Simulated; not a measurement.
Run report: AlGaAs₂, band-structure calculation

AlGaAs₂ (Cm, 8 atoms in the cell), computed with DFT, PBE with spin-orbit coupling, plane waves, PAW.

The structure was built on a prototype by a generator; it need not be a known phase. The geometry comes from this level: r2SCAN. Figures and captions count atoms from 1; the log counts them from 0 in places.

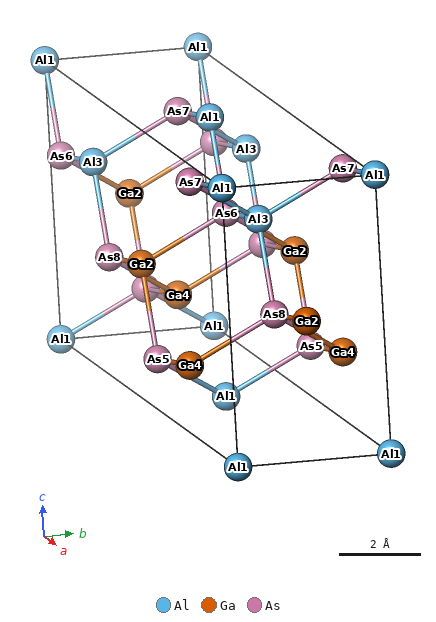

**Figure 1.** The input geometry (ball-and-stick view of the cell 2 times as large as that of the calculation, set on its symmetry axes, seen slightly off an axis; atoms are numbered from 1 in the order of the input). An atom can appear more than once, as a periodic image.

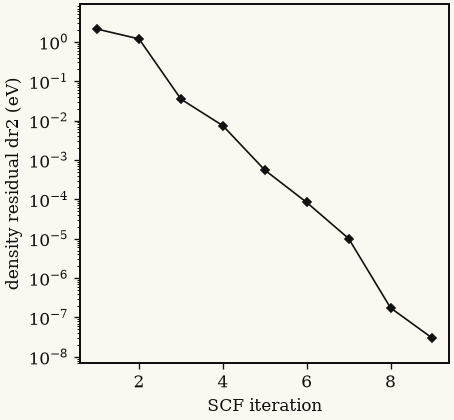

**Figure 2.** Convergence of the self-consistent field: density residual dr2 against the SCF iteration. The residual falls at every step.

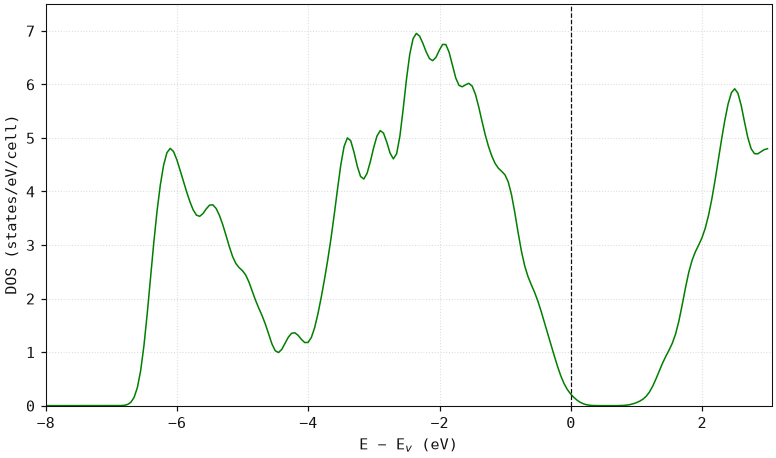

**Figure 3.** Density of states (the curve is built from the levels of the k mesh with Gaussians 0.3 eV wide, which also blur the band edges), with energies from the valence-band top. There is a gap of 1.08 eV on the k-point mesh. Small ripples come from the finite k-point mesh.

The input and output of the run follow.

## Input
```yaml
crystal:
  lattice:
    - [6.6518993042, -2.0074981222, -0.0027341698]
    - [6.6518993042, 2.0074981222, -0.0027341698]
    - [-1.2122481557, 0.0, 6.8376668711]
  atoms:
    - { symbol: Al, position: [-8.33627e-05, -8.33627e-05, 0.0004205383] }
    - { symbol: Ga, position: [0.5000698293, 0.5000698293, 0.4993631324] }
    - { symbol: Al, position: [0.249831337, 0.249831337, 0.7503530346] }
    - { symbol: Ga, position: [0.7502061374, 0.7502061374, 0.2502212214] }
    - { symbol: As, position: [0.5625577881, 0.5625577881, 0.1869526556] }
    - { symbol: As, position: [0.0624148683, 0.0624148683, 0.6876666472] }
    - { symbol: As, position: [0.8123945772, 0.8123945772, 0.9371767785] }
    - { symbol: As, position: [0.3126088254, 0.3126088254, 0.4378459919] }
kpoints:
  mp_grid: { grid: [6, 6, 4] }
  band_path:
    path:
      - [0.0, 0.0, 0.0]
      - [-0.2734889024, 0.2734889024, 0.0]
      - [-0.7265110976, -0.2734889024, 0.0]
      - [-0.5, -0.5, 0.0]
      - [-0.5, -0.5, 0.5]
      - [-0.7343848056, -0.2656151944, 0.5]
      - [-0.2656151944, 0.2656151944, 0.5]
      - [0.0, 0.0, 0.5]
      - [-0.5, 0.0, 0.5]
    npoints: 1
hamiltonian:
  xc: pbe
scf:
  occupations: { method: fermi_dirac, width: 0.02 }
  n_extra_bands: 12
magnetization:
  noncollinear: true
  spin_orbit: true
output:
  forces: true
  stress: true
  eigenvalues: true
```

Launch command:
```bash
dft run input.yaml --threads 4 --pin off --max-ram 6451MiB --backend cpu --events-out ev --progress --plain --runs-dir out
```

## Output
```
scf.n_extra_bands = 12 over 92 filled bands (N_el = 92.0): the run solves 104 bands
Engine: dft, x86_64-unknown-linux-gnu
Pseudopotentials: kind: paw_fr
Pseudopotential: Al, paw_fr, valence charge 3, recommended cutoff 420 eV (normal), Al.paw#standard-fr
Pseudopotential: Ga, paw_fr, valence charge 13, recommended cutoff 420 eV (normal), Ga.paw#standard-fr
Pseudopotential: As, paw_fr, valence charge 15, recommended cutoff 420 eV (normal), As.paw#standard-fr
Functional definition: PBE
  parameter kappa = 0.804
  parameter beta = 0.06672455060314922
  exchange = pbe_x(kappa = kappa, mu = beta*pi^2/3)
  correlation = pbe_c(beta = beta)
non-collinear run that drives no moment, with spin-orbit: no starting moment large enough to seed its density (crystal.atoms[].spin), no starting occupations that ask for one, no magnetisation constraint and no magnetic field, so the semilocal B_xc is pinned to zero
Crystal: 8 atoms, lattice volume = 182.603 Å³
Basis set: ecut = 420 eV, 3563 PW (Γ), exchange–correlation on 96×96×96 points (8 copies of the dense FFT grid, shifted against one another)
Bands: 104, of which v1, the nominal top of the filled ones, is band 92 counted from 1 (91 counted from 0)
Symmetry: 2 space group operations + 2 with time reversal
Magnetic group: BNS 8.33 (UNI 40), of the structure as read, at distance tolerance 5.7e-5 Å
k-points: 47 of 144 (time reversal used)
Projection manifold: j_resolved (fully-relativistic pseudo-atomic orbitals)
Non-local potential: Al, projectors of the file, l = 0: 2, l = 1: 4, l = 2: 2
Non-local potential: Ga, projectors of the file, l = 0: 2, l = 1: 4, l = 2: 6, l = 3: 2
Non-local potential: As, projectors of the file, l = 0: 2, l = 1: 4, l = 2: 6, l = 3: 2
PAW form: soft (Blöchl's): semilocal exchange-correlation on the pseudo side does not see the compensation charge
PAW one-centre angular grid: Al, 110 points (default); XC on 64 Gauss nodes
PAW one-centre angular grid: Ga, 590 points (default); XC on 64 Gauss nodes
PAW one-centre angular grid: As, 590 points (default); XC on 64 Gauss nodes
Initial density: superposition of atomic densities (chi_scale 0.1, normalization cell, long waves kept (reshape's long-wave potential 0.03 eV rms))
Initial wavefunctions: pseudopotential atomic-orbital guess
Functional: x = pbe(κ = 0.804, μ = 0.2195149727645171), c = pbe(β = 0.06672455060314922)
SCF iter   1: F=—  HF=-28069.913910 eV  |F-HF|=—  |Δ(HF+E_count)|=         —  Δρ=3.88e-2  dr2=2.11e0  dr2_m=0.00e0 (ungated)  ethr=3.10e-3  |M|=0.00e0 ∫|m|=0.00e0 μB  |m|>n=0.0e0 m-floor=0.0e0 τ_xc=0.0e0  β_m=0.30  ⟨swp⟩=6.7  Hψ=22141  notcnv=0
preconditioner: auto → Resta (q_TF=auto, 2.434 Å⁻¹)  ε∞=3.7  [insulator: Δε(μ)=1.116 eV  Ē_g=12.109 eV  σ=0.020 eV  W_gap=1.00  n_scr=50 (ndim 8)  ℏωp=19.8 eV  f_vac=0.000  D(μ)=0.00/eV (n_scr^D=0)  ε∞_Penn≈3.7]
spin=Noncollinear: Resta preconditioning applied to the charge; magnetization (m_x, m_y, m_z) channels mix plain (no charge-response kernel on spin).
SCF iter   2: F=—  HF=-28069.742228 eV  |F-HF|=—  |Δ(HF+E_count)|=   1.72e-1  Δρ=2.83e-2  dr2=1.19e0  dr2_m=0.00e0 (ungated)  ethr=2.30e-3  |M|=0.00e0 ∫|m|=0.00e0 μB  |m|>n=0.0e0 m-floor=0.0e0 τ_xc=0.0e0  β_m=0.65  ⟨swp⟩=1.0  Hψ=5781  notcnv=0  defer=12
SCF iter   3: F=—  HF=-28069.553409 eV  |F-HF|=—  |Δ(HF+E_count)|=   1.89e-1  Δρ=4.18e-3  dr2=3.51e-2  dr2_m=0.00e0 (ungated)  ethr=1.30e-3  |M|=0.00e0 ∫|m|=0.00e0 μB  |m|>n=0.0e0 m-floor=0.0e0 τ_xc=0.0e0  β_m=0.56  ⟨swp⟩=2.7  Hψ=7058  notcnv=0  defer=69
SCF iter   4: F=—  HF=-28069.531905 eV  |F-HF|=—  |Δ(HF+E_count)|=   2.15e-2  Δρ=2.20e-3  dr2=7.42e-3  dr2_m=0.00e0 (ungated)  ethr=3.81e-5  |M|=0.00e0 ∫|m|=0.00e0 μB  |m|>n=0.0e0 m-floor=0.0e0 τ_xc=0.0e0  β_m=0.78  ⟨swp⟩=3.0  Hψ=7572  notcnv=0  defer=278
SCF iter   5: F=—  HF=-28069.539435 eV  |F-HF|=—  |Δ(HF+E_count)|=   7.53e-3  Δρ=4.97e-4  dr2=5.54e-4  dr2_m=0.00e0 (ungated)  ethr=8.06e-6  |M|=0.00e0 ∫|m|=0.00e0 μB  |m|>n=0.0e0 m-floor=0.0e0 τ_xc=0.0e0  β_m=0.80  ⟨swp⟩=2.0  Hψ=6400  notcnv=0  defer=278
SCF iter   6: F=—  HF=-28069.540188 eV  |F-HF|=—  |Δ(HF+E_count)|=   7.53e-4  Δρ=1.83e-4  dr2=8.34e-5  dr2_m=0.00e0 (ungated)  ethr=6.02e-7  |M|=0.00e0 ∫|m|=0.00e0 μB  |m|>n=0.0e0 m-floor=0.0e0 τ_xc=0.0e0  β_m=0.71  ⟨swp⟩=2.0  Hψ=9162  notcnv=0  defer=278
SCF iter   7: F=—  HF=-28069.540257 eV  |F-HF|=—  |Δ(HF+E_count)|=   6.91e-5  Δρ=8.72e-5  dr2=1.01e-5  dr2_m=0.00e0 (ungated)  ethr=9.07e-8  |M|=0.00e0 ∫|m|=0.00e0 μB  |m|>n=0.0e0 m-floor=0.0e0 τ_xc=0.0e0  β_m=0.86  ⟨swp⟩=2.0  Hψ=9212  notcnv=0  defer=278
SCF iter   8: F=—  HF=-28069.540283 eV  |F-HF|=—  |Δ(HF+E_count)|=   2.62e-5  Δρ=9.31e-6  dr2=1.75e-7  dr2_m=0.00e0 (ungated)  ethr=1.10e-8  |M|=0.00e0 ∫|m|=0.00e0 μB  |m|>n=0.0e0 m-floor=0.0e0 τ_xc=0.0e0  β_m=0.89  ⟨swp⟩=2.0  Hψ=6114  notcnv=0  defer=278
SCF iter   9: F=-28069.540284 eV  HF=-28069.540284 eV  |F-HF|=5.78e-9  |Δ(HF+E_count)|=   3.56e-7  Δρ=3.15e-6  dr2=2.96e-8  dr2_m=0.00e0 (ungated)  ethr=1.09e-10  |M|=0.00e0 ∫|m|=0.00e0 μB  |m|>n=0.0e0 m-floor=0.0e0 τ_xc=0.0e0  ⟨swp⟩=10.5  Hψ=23163  notcnv=0
SCF 1 converged in 9 iterations: F = -28069.540284 eV  dr2 = 2.96e-8
  greatest PAW one-centre occupation: 0.999 electrons in one spin orbital (limit 2), on the As atom at site 7 (counted from 0), in its partial waves of l = 2
NSCF: frozen V_eff on 9 k-points
SCF converged after 9 iterations
Magnetization: |M| = 0.0000 μB,  M = (+0.0000, +0.0000, +0.0000) μB
Absolute magnetization: 0.0000 μB (∫|m|)
  site 0: m = (+0.0000, +0.0000, +0.0000) μB, |m| = 0.0000 μB  (R = 1.01 Å)
  site 1: m = (+0.0000, +0.0000, +0.0000) μB, |m| = 0.0000 μB  (R = 1.01 Å)
  site 2: m = (+0.0000, +0.0000, +0.0000) μB, |m| = 0.0000 μB  (R = 1.01 Å)
  site 3: m = (+0.0000, +0.0000, +0.0000) μB, |m| = 0.0000 μB  (R = 1.01 Å)
  site 4: m = (+0.0000, +0.0000, +0.0000) μB, |m| = 0.0000 μB  (R = 1.01 Å)
  site 5: m = (+0.0000, +0.0000, +0.0000) μB, |m| = 0.0000 μB  (R = 1.01 Å)
  site 6: m = (+0.0000, +0.0000, +0.0000) μB, |m| = 0.0000 μB  (R = 1.01 Å)
  site 7: m = (+0.0000, +0.0000, +0.0000) μB, |m| = 0.0000 μB  (R = 1.01 Å)
Free energy (F): -28069.540284 eV
Harris-Foulkes:  -28069.540284 eV  (|F-HF|=5.78e-9)
Internal energy: -28069.540284 eV  (E = F + TS)
E sigma→0 (E₀):  -28069.540284 eV
Fermi energy:    7.813767 eV
--- Per-component energies (eV) ---
  E_band       = -1178.823609
  E_kinetic    = 691.770406
  E_local      = -12745.086723  (includes V_loc(G=0)·N_el)
  E_nonlocal   = -1809.610379
  E_hartree    = 6540.802987
  E_xc         = -534.672754
  E_vxc        = -491.233018  (∫ρ·V_xc dr)
  E_paw        = -12257.341609  (= ΣΔE_a)
  E_vpaw       = 93.732264  (= ΣTr[D̂ρ^β])
  E_aug_tail   = -0.000241  (compensation charges beyond the density's cutoff)
  E_ewald      = -7955.401970
  E_smearing   = -0.000000  (= −TS)
  E_closure    = 0.000000  (closes the sum)
  Σ components = -28069.540284   (vs F -28069.540284, Δ=0.00e0)
--- Forces (eV/Å), atoms counted from 1 ---
  atom   1  Al     0.00083046     0.00000000    -0.01029103
  atom   2  Ga     0.00110544     0.00000000     0.00957626
  atom   3  Al     0.00392826     0.00000000    -0.00316158
  atom   4  Ga    -0.00337682     0.00000000     0.00359409
  atom   5  As    -0.02292703     0.00000000    -0.05326309
  atom   6  As     0.02282472     0.00000000     0.05136911
  atom   7  As     0.02737129     0.00000000    -0.04510793
  atom   8  As    -0.02975634     0.00000000     0.04728063
  max |Σ_I F_I| component: 3.54e-6 eV/Å
--- Stress (GPa, compression-positive) ---
        2.308413       0.000000      -0.003409
        0.000000       2.328736       0.000000
       -0.003428       0.000000       2.296237
  P = ⅓ Tr σ = 2.3111 GPa (23.111 kbar)
--- Band table (eV; the first three rows and the last of 47) ---
  k-point 0: bands = ["-28.0836", "-28.0836", "-28.0660", "-28.0660", "-28.0096", "-28.0096", "-28.0055", "-28.0055", "-27.9883", "-27.9883", "-27.9857", "-27.9857", "-27.9378", "-27.9378", "-27.9201", "-27.9201", "-27.3615", "-27.3615", "-27.3433", "-27.3433", "-27.3389", "-27.3389", "-27.2873", "-27.2873", "-27.2831", "-27.2831", "-27.2698", "-27.2698", "-27.2665", "-27.2665", "-27.2589", "-27.2589", "-27.2565", "-27.2565", "-27.2140", "-27.2140", "-27.2026", "-27.2026", "-27.1898", "-27.1898", "-7.6709", "-7.6709", "-7.6497", "-7.6497", "-7.6401", "-7.6401", "-7.6335", "-7.6335", "-7.2431", "-7.2431", "-7.2082", "-7.2082", "-7.1839", "-7.1839", "-7.1727", "-7.1727", "-7.1615", "-7.1615", "-7.1567", "-7.1567", "-5.0802", "-5.0802", "-3.5279", "-3.5279", "-3.2387", "-3.2387", "-3.2162", "-3.2162", "0.9284", "0.9284", "1.5350", "1.5350", "1.7366", "1.7366", "4.1822", "4.1822", "4.2454", "4.2454", "5.3490", "5.3490", "5.3571", "5.3571", "6.1002", "6.1002", "6.2896", "6.2896", "6.9500", "6.9500", "7.2619", "7.2619", "7.2668", "7.2668", "8.3491", "8.3491", "8.6317", "8.6317", "9.6088", "9.6088", "9.6389", "9.6389", "11.0985", "11.0985", "11.2101", "11.2101"]
  k-point 1: bands = ["-28.0836", "-28.0836", "-28.0660", "-28.0660", "-28.0096", "-28.0096", "-28.0055", "-28.0055", "-27.9883", "-27.9883", "-27.9857", "-27.9857", "-27.9378", "-27.9378", "-27.9201", "-27.9201", "-27.3615", "-27.3615", "-27.3433", "-27.3433", "-27.3389", "-27.3389", "-27.2873", "-27.2873", "-27.2831", "-27.2831", "-27.2698", "-27.2698", "-27.2665", "-27.2665", "-27.2590", "-27.2590", "-27.2565", "-27.2565", "-27.2140", "-27.2140", "-27.2026", "-27.2026", "-27.1898", "-27.1898", "-7.6718", "-7.6705", "-7.6501", "-7.6498", "-7.6402", "-7.6398", "-7.6334", "-7.6334", "-7.2444", "-7.2425", "-7.2085", "-7.2084", "-7.1839", "-7.1835", "-7.1729", "-7.1726", "-7.1616", "-7.1615", "-7.1569", "-7.1568", "-4.9329", "-4.9327", "-3.8586", "-3.8576", "-3.3937", "-3.3924", "-2.9998", "-2.9997", "0.9999", "1.0038", "1.5560", "1.5900", "2.4743", "2.4973", "3.4864", "3.5662", "5.0832", "5.1422", "5.1879", "5.2323", "5.3670", "5.3695", "5.6186", "5.6286", "5.7390", "5.7519", "6.0083", "6.0118", "6.7491", "6.7711", "6.9554", "6.9603", "9.2998", "9.3084", "9.4372", "9.4549", "9.7401", "9.7448", "10.0043", "10.0104", "10.8972", "10.8994", "11.4327", "11.4712"]
  k-point 2: bands = ["-28.0836", "-28.0836", "-28.0660", "-28.0660", "-28.0096", "-28.0096", "-28.0055", "-28.0055", "-27.9883", "-27.9883", "-27.9857", "-27.9857", "-27.9378", "-27.9378", "-27.9201", "-27.9201", "-27.3615", "-27.3615", "-27.3433", "-27.3433", "-27.3389", "-27.3389", "-27.2873", "-27.2873", "-27.2831", "-27.2831", "-27.2698", "-27.2698", "-27.2665", "-27.2665", "-27.2590", "-27.2590", "-27.2565", "-27.2565", "-27.2140", "-27.2140", "-27.2026", "-27.2026", "-27.1898", "-27.1898", "-7.6713", "-7.6713", "-7.6502", "-7.6502", "-7.6399", "-7.6399", "-7.6333", "-7.6333", "-7.2438", "-7.2438", "-7.2086", "-7.2086", "-7.1835", "-7.1835", "-7.1728", "-7.1728", "-7.1615", "-7.1615", "-7.1569", "-7.1569", "-4.6046", "-4.6046", "-4.3741", "-4.3741", "-3.1833", "-3.1833", "-3.1458", "-3.1458", "1.1369", "1.1369", "1.7179", "1.7179", "3.6473", "3.6473", "3.7435", "3.7435", "3.9234", "3.9234", "4.2234", "4.2234", "5.6124", "5.6124", "5.6425", "5.6425", "6.0008", "6.0008", "6.1474", "6.1474", "6.1891", "6.1891", "6.3451", "6.3451", "9.6737", "9.6737", "9.7259", "9.7259", "9.9984", "9.9984", "10.2976", "10.2976", "10.8376", "10.8376", "11.0294", "11.0294"]
  k-point 46: bands = ["-28.0836", "-28.0836", "-28.0660", "-28.0660", "-28.0096", "-28.0096", "-28.0055", "-28.0055", "-27.9883", "-27.9883", "-27.9857", "-27.9857", "-27.9378", "-27.9378", "-27.9201", "-27.9201", "-27.3615", "-27.3615", "-27.3433", "-27.3433", "-27.3389", "-27.3389", "-27.2873", "-27.2873", "-27.2831", "-27.2831", "-27.2698", "-27.2698", "-27.2665", "-27.2665", "-27.2590", "-27.2590", "-27.2565", "-27.2565", "-27.2140", "-27.2140", "-27.2026", "-27.2026", "-27.1898", "-27.1898", "-7.6647", "-7.6647", "-7.6542", "-7.6542", "-7.6427", "-7.6427", "-7.6343", "-7.6343", "-7.2304", "-7.2304", "-7.2239", "-7.2239", "-7.1803", "-7.1803", "-7.1721", "-7.1721", "-7.1621", "-7.1621", "-7.1583", "-7.1583", "-4.2281", "-4.2281", "-4.0457", "-4.0457", "-3.8004", "-3.8004", "-3.6372", "-3.6372", "2.1085", "2.1085", "2.4082", "2.4082", "2.8819", "2.8819", "3.0864", "3.0864", "4.9469", "4.9469", "5.0526", "5.0526", "5.2319", "5.2319", "5.3153", "5.3153", "5.3720", "5.3720", "5.4312", "5.4312", "6.5032", "6.5032", "6.6283", "6.6283", "9.3413", "9.3413", "9.5513", "9.5513", "9.7652", "9.7652", "10.1193", "10.1193", "10.7220", "10.7220", "10.7731", "10.7731"]
```

## Summary

| quantity | value |
| --- | --- |
| outcome | converged |
| space group (tolerance 0.01 Å) | Cm (8) |
| electrons treated | 92 |
| free energy | −28069.5403 eV |
| Fermi energy | 7.814 eV |
| gap on the k-point mesh | 1.08 eV |
| net moment of the cell | 0.00 μB |
| integrated absolute moment | 0.00 μB |
| pressure | 2.31 GPa |
| largest force (length of the vector) | 0.058 eV/Å |
| hardware | 4 threads of Intel Xeon @ 2.50GHz (Skylake/Cascade Lake), 189 GiB of memory available, shared host |
| wall time | 2.5 min (CPU time 9.6 min) |
| peak memory | 2.6 GiB |
